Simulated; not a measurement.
# Al₅InSb₆: band-structure calculation

The run: band-structure calculation of Al₅InSb₆ (P-4m2, 12 atoms in the cell). Method and program: DFT LDA, scalar-relativistic, plane waves, PAW, no spin polarisation.

The structure was made by a generator, so it may or may not be a known phase. Figures and captions count atoms from 1; the log counts them from 0 in places.

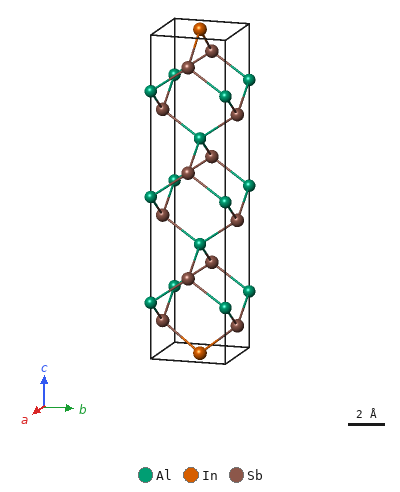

Figure 1. The structure as given in the input (ball-and-stick view of the cell of the calculation, seen slightly off an axis). An atom can appear more than once, as a periodic image. Near neighbours in the periodic cell (some may lie outside the picture): Al has 4 Sb at 2.70 to 2.71 Å; In has 4 Sb at 2.83 Å; Sb has 4 Al at 2.71 Å; Sb has 2 Al at 2.70 Å and 2 In at 2.83 Å.

Summary

- outcome: converged
- space group (tolerance 0.01 Å): P-4m2 (115)
- electrons treated: 118
- free energy: −46037.8337 eV
- Fermi energy: 6.072 eV
- gap on the k-point mesh: 0.70 eV
- gap on the band path: 0.70 eV
- pressure: −2.95 GPa
- largest force (length of the vector): 0.132 eV/Å
- hardware: 1 thread of Intel Xeon @ 2.50GHz (Skylake/Cascade Lake), 32 GiB of memory available, shared host
- wall time: 5.1 min
- peak memory: 1.8 GiB

Remarks

Spin-orbit coupling is left out, which matters for Sb.

Input
```yaml
crystal:
  lattice:
    - [4.4500395763, 0.0, 0.0]
    - [0.0, 4.4500395763, 0.0]
    - [0.0, 0.0, 18.8565796633]
  atoms:
    - { symbol: Al, position: [0.0, 0.0, 0.8265624297] }
    - { symbol: Al, position: [0.5, 0.5, 0.6631937422] }
    - { symbol: Al, position: [0.0, 0.0, 0.5] }
    - { symbol: Al, position: [0.5, 0.5, 0.3368062578] }
    - { symbol: Al, position: [0.0, 0.0, 0.1734375703] }
    - { symbol: In, position: [0.5, 0.5, 0.0] }
    - { symbol: Sb, position: [0.5, 0.0, 0.7448265579] }
    - { symbol: Sb, position: [0.0, 0.5, 0.5815858246] }
    - { symbol: Sb, position: [0.5, 0.0, 0.4184141754] }
    - { symbol: Sb, position: [0.0, 0.5, 0.2551734421] }
    - { symbol: Sb, position: [0.5, 0.0, 0.0927875182] }
    - { symbol: Sb, position: [0.0, 0.5, 0.9072124818] }
basis:
  ecutwfc: 420
kpoints:
  mp_grid: { grid: [6, 6, 2] }
  band_path:
    path:
      - [[0.0, 0.0, 0.0], [0.0, 0.5, 0.0], [0.5, 0.5, 0.0], [0.0, 0.0, 0.0], [0.0, 0.0, 0.5], [0.0, 0.5, 0.5], [0.5, 0.5, 0.5], [0.0, 0.0, 0.5]]
      - [[0.0, 0.5, 0.0], [0.0, 0.5, 0.5]]
      - [[0.5, 0.5, 0.0], [0.5, 0.5, 0.5]]
    npoints: 10
hamiltonian:
  xc: lda
scf:
  occupations: { method: gaussian, width: 0.02 }
  n_extra_bands: 30
output:
  forces: true
  stress: true
  eigenvalues: true
  populations: true
  dos: { projected: true, de: 0.02, nscf_kmesh: { grid: [9, 9, 3] } }
  bader: false
  write_density: true
  write_potential: true
  elf: true
  volumetric_format: npy
```

Launch command:
```bash
dft run input.yaml --threads 1 --pin off --max-ram 2560MiB --backend cpu --events-out ev --progress --plain --runs-dir out
```

Output
```
scf.n_extra_bands = 30 over 59 filled bands (N_el = 118.0): the run solves 89 bands
Engine: dft, x86_64-unknown-linux-gnu
Pseudopotentials: kind: paw
Pseudopotential: Al, paw, valence charge 3, recommended cutoff 420 eV (normal), Al.paw
Pseudopotential: In, paw, valence charge 13, recommended cutoff 420 eV (normal), In.paw
Pseudopotential: Sb, paw, valence charge 15, recommended cutoff 420 eV (normal), Sb.paw
Functional definition: SPW92
  exchange = slater_x
  correlation = pw_c
Crystal: 12 atoms, lattice volume = 373.414 Å³
Basis set: ecut = 420 eV, 7367 PW (Γ)
Bands: 89, of which v1, the nominal top of the filled ones, is band 59 counted from 1 (58 counted from 0)
Symmetry: 8 space group operations
Space group: P-4m2 (ITA 115), of the structure as read, at distance tolerance 7.2e-5 Å
k-points: 20 of 72
Non-local potential: Al, projectors of the file, l = 0: 2, l = 1: 2, l = 2: 1
Non-local potential: In, projectors of the file, l = 0: 2, l = 1: 2, l = 2: 2, l = 3: 2
Non-local potential: Sb, projectors of the file, l = 0: 2, l = 1: 2, l = 2: 2, l = 3: 2
PAW form: soft (Blöchl's): semilocal exchange-correlation on the pseudo side does not see the compensation charge
PAW frozen core: Al, regenerated for the run's functional, and the local potential with it (the file was generated under x = pbe(κ = 0.804, μ = 0.2195149727645171), c = pbe(β = 0.06672455060314922))
PAW frozen core: In, regenerated for the run's functional, and the local potential with it (the file was generated under x = pbe(κ = 0.804, μ = 0.2195149727645171), c = pbe(β = 0.06672455060314922))
PAW frozen core: Sb, regenerated for the run's functional, and the local potential with it (the file was generated under x = pbe(κ = 0.804, μ = 0.2195149727645171), c = pbe(β = 0.06672455060314922))
PAW one-centre angular grid: Al, 110 points (default); XC on 64 Gauss nodes
PAW one-centre angular grid: In, 590 points (default); XC on 64 Gauss nodes
PAW one-centre angular grid: Sb, 590 points (default); XC on 64 Gauss nodes
Initial density: superposition of atomic densities (neutral atoms: chi_scale 0, normalization atom), corrected by the library's trained network
Initial wavefunctions: pseudopotential atomic-orbital guess
Functional: x = slater, c = lda
SCF iter   1: F=—  HF=-46037.855680 eV  |F-HF|=—  |Δ(HF+E_count)|=         —  Δρ=5.55e-3  dr2=6.34e-2  ethr=1.77e-3  ⟨swp⟩=6.7  Hψ=8172  notcnv=0  defer=213
preconditioner: auto → Resta (q_TF=auto, 2.252 Å⁻¹)  ε∞=2.9  [insulator: Δε(μ)=0.700 eV  Ē_g=10.742 eV  σ=0.020 eV  W_gap=1.00  n_scr=84 (ndim 8)  ℏωp=14.6 eV  f_vac=0.032  D(μ)=0.00/eV (n_scr^D=0)  ε∞_Penn≈2.9]
SCF iter   2: F=—  HF=-46037.836084 eV  |F-HF|=—  |Δ(HF+E_count)|=   1.96e-2  Δρ=2.77e-3  dr2=1.66e-2  ethr=5.37e-5  ⟨swp⟩=2.0  Hψ=2742  notcnv=0  defer=461
SCF iter   3: F=—  HF=-46037.834542 eV  |F-HF|=—  |Δ(HF+E_count)|=   1.54e-3  Δρ=4.66e-4  dr2=8.47e-3  ethr=1.41e-5  ⟨swp⟩=3.0  Hψ=2601  notcnv=0  defer=472
SCF iter   4: F=—  HF=-46037.833706 eV  |F-HF|=—  |Δ(HF+E_count)|=   8.36e-4  Δρ=2.52e-4  dr2=7.94e-4  ethr=7.18e-6  ⟨swp⟩=2.0  Hψ=1617  notcnv=0  defer=472
SCF iter   5: F=—  HF=-46037.833692 eV  |F-HF|=—  |Δ(HF+E_count)|=   1.38e-5  Δρ=1.09e-4  dr2=1.01e-4  ethr=6.73e-7  ⟨swp⟩=3.0  Hψ=2497  notcnv=0  defer=472
SCF iter   6: F=—  HF=-46037.833686 eV  |F-HF|=—  |Δ(HF+E_count)|=   6.12e-6  Δρ=3.22e-5  dr2=7.40e-6  ethr=8.57e-8  ⟨swp⟩=2.8  Hψ=2283  notcnv=0  defer=472
SCF iter   7: F=—  HF=-46037.833702 eV  |F-HF|=—  |Δ(HF+E_count)|=   1.61e-5  Δρ=1.83e-5  dr2=2.67e-6  ethr=6.28e-9  ⟨swp⟩=2.0  Hψ=2691  notcnv=0  defer=477
SCF iter   8: F=-46037.833701 eV  HF=-46037.833701 eV  |F-HF|=3.37e-8  |Δ(HF+E_count)|=   5.10e-7  Δρ=4.67e-6  dr2=9.38e-8  ethr=8.47e-11  ⟨swp⟩=20.6  Hψ=16709  notcnv=0
SCF 1 converged in 8 iterations: F = -46037.833701 eV  dr2 = 9.38e-8
  greatest PAW one-centre occupation: 0.998 electrons in one spin orbital (limit 2), on the Sb atom at site 11 (counted from 0), in its partial waves of l = 2
```

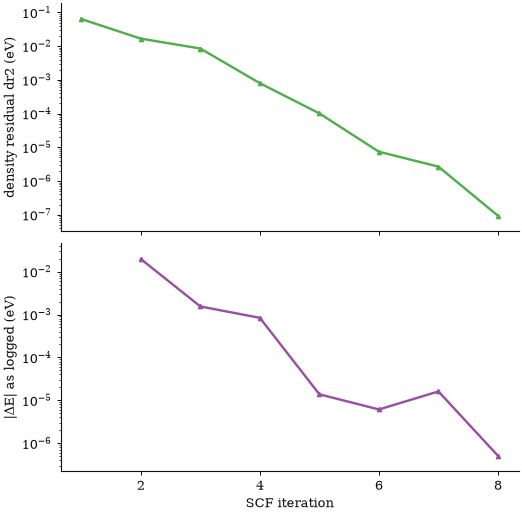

Figure 2. Convergence of the self-consistent field: density residual dr2 and size of the energy change against the SCF iteration. The residual falls at every step.

```
NSCF: frozen V_eff on 93 k-points
NSCF: frozen V_eff on 30 k-points
SCF converged after 8 iterations
Free energy (F): -46037.833701 eV
Harris-Foulkes:  -46037.833701 eV  (|F-HF|=3.37e-8)
Internal energy: -46037.833701 eV  (E = F + TS)
E sigma→0 (E₀):  -46037.833701 eV
Fermi energy:    6.072328 eV
--- Per-component energies (eV) ---
  E_band       = -1366.176591
  E_kinetic    = 1602.199388
  E_local      = -13800.139779  (includes V_loc(G=0)·N_el)
  E_nonlocal   = 2629.643516
  E_hartree    = 6169.204088
  E_xc         = -1230.589988
  E_vxc        = -823.272626  (∫ρ·V_xc dr)
  E_paw        = -32800.850454  (= ΣΔE_a)
  E_vpaw       = -3312.987638  (= ΣTr[D̂ρ^β])
  E_aug_tail   = -0.000007  (compensation charges beyond the density's cutoff)
  E_ewald      = -8611.216526
  E_core_change = 3.916060  (= ΣΔE_core)
  E_smearing   = -0.000000  (= −TS)
  E_closure    = 0.000000  (closes the sum)
  Σ components = -46037.833701   (vs F -46037.833701, Δ=0.00e0)
--- Forces (eV/Å), atoms counted from 1 ---
  atom   1  Al    -0.00000000    -0.00000000     0.00368659
  atom   2  Al    -0.00000000    -0.00000000     0.00056354
  atom   3  Al    -0.00000000    -0.00000000     0.00000000
  atom   4  Al    -0.00000000     0.00000000    -0.00056354
  atom   5  Al    -0.00000000     0.00000000    -0.00368659
  atom   6  In    -0.00000000    -0.00000000     0.00000000
  atom   7  Sb     0.00000000     0.00000000     0.00077725
  atom   8  Sb     0.00000000     0.00000000    -0.00027687
  atom   9  Sb     0.00000000     0.00000000     0.00027687
  atom  10  Sb     0.00000000     0.00000000    -0.00077725
  atom  11  Sb     0.00000000     0.00000000    -0.13161187
  atom  12  Sb     0.00000000     0.00000000     0.13161187
  max |Σ_I F_I| component: 1.84e-16 eV/Å
--- Stress (GPa, compression-positive) ---
       -2.926650       0.000000       0.000000
        0.000000      -2.926650       0.000000
        0.000000       0.000000      -2.987595
  P = ⅓ Tr σ = -2.9470 GPa (-29.470 kbar)
--- Band table (eV; the first three rows and the last of 20) ---
  k-point 0: bands = ["-22.4731", "-22.4731", "-22.4662", "-22.4654", "-22.4604", "-22.4604", "-22.4503", "-22.4501", "-22.4495", "-22.4484", "-22.4462", "-22.4462", "-22.4455", "-22.4454", "-22.4439", "-22.4439", "-22.4435", "-22.4430", "-22.4412", "-22.4412", "-22.4408", "-22.4408", "-22.4299", "-22.4290", "-22.4284", "-22.4273", "-22.4265", "-22.4265", "-22.4244", "-22.4244", "-8.5727", "-8.5082", "-8.5082", "-8.4588", "-8.4535", "-4.8456", "-4.5450", "-4.5051", "-3.6951", "-3.6816", "-3.0296", "0.2401", "1.2674", "1.4813", "3.4342", "3.5402", "3.5402", "3.6034", "3.8450", "3.8450", "4.0223", "4.0223", "4.8127", "4.8127", "4.9884", "4.9884", "5.6441", "5.7222", "5.7222", "6.4220", "6.8258", "6.8929", "7.0767", "7.1031", "7.7102", "7.7194", "8.0230", "8.0630", "8.5051", "8.5349", "8.7597", "8.7597", "8.8010", "9.9647", "9.9647", "10.0190", "10.0190", "11.5607", "11.7629", "11.7684", "12.1362", "12.1362", "12.2612", "12.2612", "12.8732", "13.2599", "13.2871", "13.3250", "13.4211"]
  k-point 1: bands = ["-22.4731", "-22.4731", "-22.4662", "-22.4654", "-22.4604", "-22.4604", "-22.4503", "-22.4501", "-22.4495", "-22.4484", "-22.4462", "-22.4462", "-22.4455", "-22.4454", "-22.4439", "-22.4439", "-22.4435", "-22.4430", "-22.4412", "-22.4412", "-22.4408", "-22.4408", "-22.4299", "-22.4291", "-22.4284", "-22.4273", "-22.4265", "-22.4265", "-22.4244", "-22.4244", "-8.5727", "-8.5082", "-8.5082", "-8.4588", "-8.4535", "-4.7862", "-4.7400", "-4.1679", "-4.1374", "-3.2432", "-3.2340", "0.4543", "0.6970", "2.2889", "2.4874", "3.5748", "3.5748", "3.7173", "3.7173", "4.2718", "4.2718", "4.4571", "4.4571", "4.6536", "4.7653", "5.3411", "5.3411", "5.5561", "5.5561", "6.7946", "6.8490", "7.1942", "7.2016", "7.2717", "7.3563", "7.4665", "7.6596", "8.4205", "8.4613", "8.6226", "8.6472", "9.1216", "9.1216", "9.1385", "9.1385", "11.0085", "11.0085", "11.1069", "11.1069", "11.6674", "12.0754", "12.1810", "12.2929", "12.6529", "12.6942", "13.2407", "13.2407", "13.2936", "13.3770"]
  k-point 2: bands = ["-22.4732", "-22.4730", "-22.4657", "-22.4649", "-22.4607", "-22.4604", "-22.4502", "-22.4496", "-22.4488", "-22.4478", "-22.4462", "-22.4459", "-22.4448", "-22.4448", "-22.4441", "-22.4441", "-22.4436", "-22.4433", "-22.4415", "-22.4412", "-22.4412", "-22.4408", "-22.4295", "-22.4288", "-22.4285", "-22.4274", "-22.4263", "-22.4263", "-22.4246", "-22.4246", "-8.5674", "-8.5166", "-8.5076", "-8.4571", "-8.4558", "-4.6880", "-4.4028", "-4.3598", "-3.6095", "-3.5997", "-3.0301", "0.3180", "1.0607", "1.2480", "2.6103", "2.7192", "2.9536", "3.4857", "3.6178", "3.6869", "3.9716", "4.0825", "4.1482", "4.8534", "4.9587", "5.0313", "5.0389", "5.1665", "5.6492", "7.0785", "7.3553", "7.3957", "7.5796", "7.6211", "7.7209", "8.2760", "8.6680", "8.7537", "8.8396", "8.8844", "8.9159", "9.0714", "9.5940", "9.7863", "9.8261", "10.2669", "10.4302", "10.8410", "10.9241", "11.4160", "11.5094", "12.0871", "12.2939", "12.4493", "12.6041", "12.8940", "12.9394", "13.0894", "13.1105"]
  k-point 19: bands = ["-22.4745", "-22.4729", "-22.4623", "-22.4617", "-22.4617", "-22.4610", "-22.4481", "-22.4479", "-22.4473", "-22.4473", "-22.4457", "-22.4446", "-22.4446", "-22.4443", "-22.4433", "-22.4433", "-22.4418", "-22.4417", "-22.4412", "-22.4410", "-22.4400", "-22.4400", "-22.4297", "-22.4297", "-22.4276", "-22.4276", "-22.4256", "-22.4256", "-22.4246", "-22.4246", "-8.5573", "-8.5573", "-8.4824", "-8.4738", "-8.4476", "-3.0919", "-3.0919", "-3.0772", "-3.0772", "-2.9003", "-2.9003", "0.2273", "0.3075", "0.3167", "0.3553", "0.4565", "0.4717", "2.7928", "2.8461", "3.0997", "3.0997", "3.3140", "3.3611", "3.4394", "3.4431", "3.4431", "3.4460", "3.4893", "3.4893", "7.1764", "7.3162", "7.3162", "7.3894", "7.3894", "7.5310", "7.5547", "7.8050", "9.6149", "9.6149", "9.7123", "9.8272", "10.0314", "10.0314", "10.4197", "10.5396", "13.0302", "13.0302", "13.1579", "13.1579", "13.3268", "13.3578", "13.3876", "13.4003", "14.2512", "14.3787", "14.4357", "14.4620", "14.4956", "15.3403"]
--- Löwdin populations: 12 sites ---
  site symbol       q [e]
     0     Al      2.9521
     1     Al      2.9529
     2     Al      2.9522
     3     Al      2.9529
     4     Al      2.9521
     5     In     13.0494
     6     Sb     14.9996
     7     Sb     14.9993
     8     Sb     14.9993
     9     Sb     14.9996
    10     Sb     14.9555
    11     Sb     14.9555
  spilling = 0.002369 (of n_electrons = 118.000000)
```

File populations.tsv
```
# site	symbol	l	j	q
# orbitals = lowdin
# n_electrons = 118.000000
# spilling = 0.002369
0	Al	0_3S	-	1.031721
0	Al	1_3P	-	1.920381
1	Al	0_3S	-	1.033538
1	Al	1_3P	-	1.919397
2	Al	0_3S	-	1.033099
2	Al	1_3P	-	1.919098
3	Al	0_3S	-	1.033538
3	Al	1_3P	-	1.919397
4	Al	0_3S	-	1.031721
4	Al	1_3P	-	1.920381
5	In	0_5S	-	1.198741
5	In	1_5P	-	1.865345
5	In	2_4D	-	9.985310
6	Sb	0_5S	-	1.459834
6	Sb	1_5P	-	3.547913
6	Sb	2_4D	-	9.991890
7	Sb	0_5S	-	1.457540
7	Sb	1_5P	-	3.549859
7	Sb	2_4D	-	9.991862
8	Sb	0_5S	-	1.457540
8	Sb	1_5P	-	3.549859
8	Sb	2_4D	-	9.991862
9	Sb	0_5S	-	1.459834
9	Sb	1_5P	-	3.547913
9	Sb	2_4D	-	9.991890
10	Sb	0_5S	-	1.472684
10	Sb	1_5P	-	3.490109
10	Sb	2_4D	-	9.992687
11	Sb	0_5S	-	1.472684
11	Sb	1_5P	-	3.490109
11	Sb	2_4D	-	9.992687
```

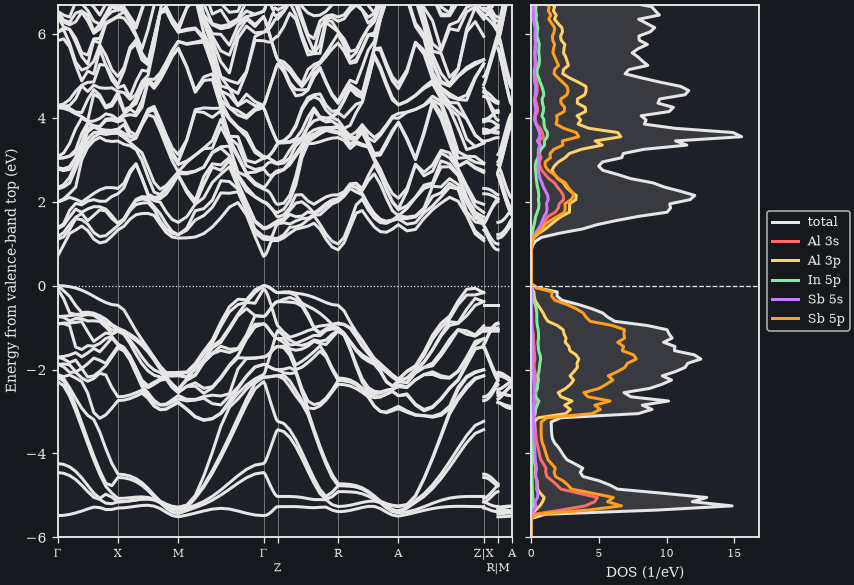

Figure 3. Band structure along Γ–X–M–Γ–Z–R–A–Z|X–R|M–A and density of states (projected on Löwdin-orthogonalised atomic shells), with energies from the valence-band top. There is a gap of 0.70 eV on this path, direct, at Γ.

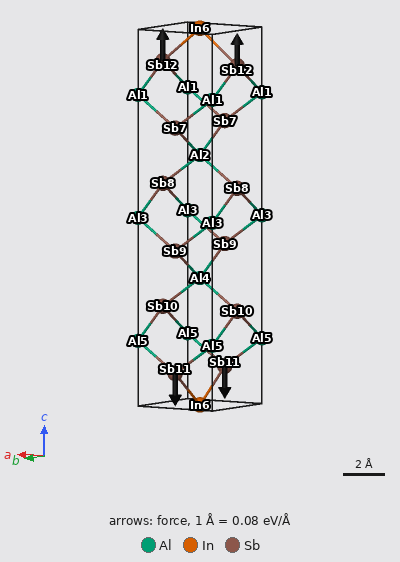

Figure 4. Forces on the atoms as black arrows (ball-and-stick view of the cell of the calculation, seen at an oblique angle; atoms are numbered from 1 in the order of the input); the smallest are left out. The largest act on Sb11, Sb12 (0.13 eV/Å). The geometry is not a stationary point of this energy.

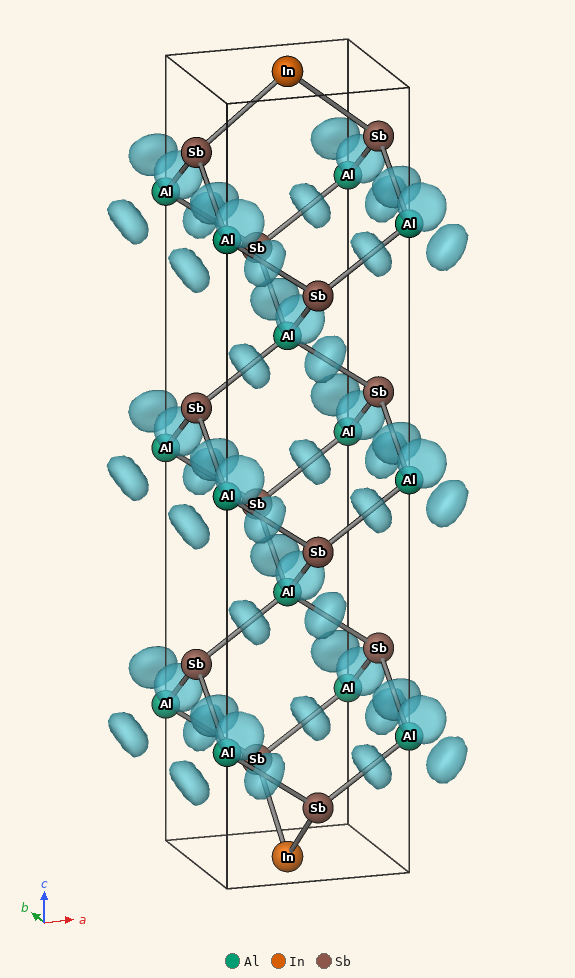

Figure 5. Isosurface of the electron localisation function at 0.8 (cyan), seen slightly off an axis. Core shells and regions of very low density are left out. Sticks mark near contacts. The outline is the cell set on symmetry axes. The ELF exceeds this value in 20 regions between bonded Al–Sb atoms (shared pairs), counted in one cell of 12 atoms.  Values along some short contacts: Al–Sb (2.70 Å): the ELF peaks at about 0.90 between the atoms, which marks localised, shared-pair bonding. In–Sb (2.83 Å): the ELF peaks at about 0.65 between the atoms. The plotted fields are those of the smooth pseudo-waves, so they aren't physical inside the PAW spheres.

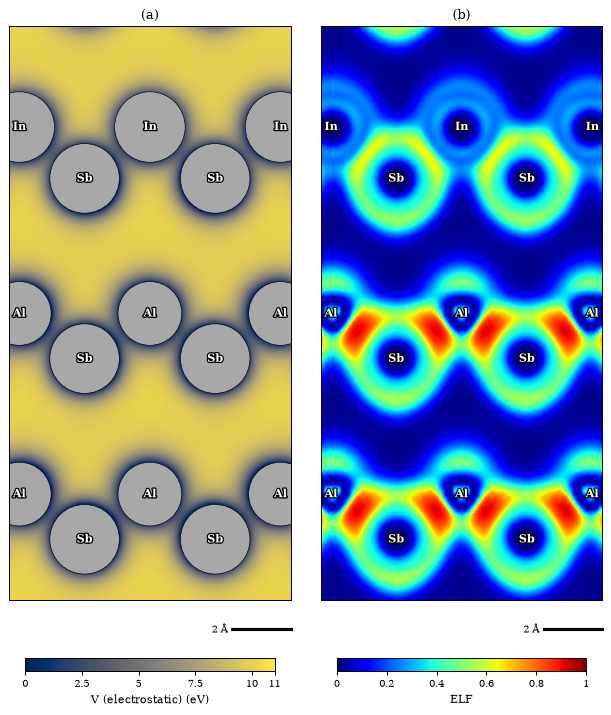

Figure 6. (a) electrostatic potential energy of an electron; (b) electron localisation function on the (010) plane of the conventional cell. Grey discs, where drawn, cover atomic cores. Al–Sb (2.71 Å): the ELF peaks at about 0.90 between the atoms, as expected for localised, shared-pair bonding. In–Sb (2.83 Å): the ELF peaks at about 0.65 between the atoms. Outside the cores the potential energy rises away from the atoms and is highest about 2.7 Å from the nearest atoms; outside the discs it spans about 10 eV, and its zero is arbitrary.
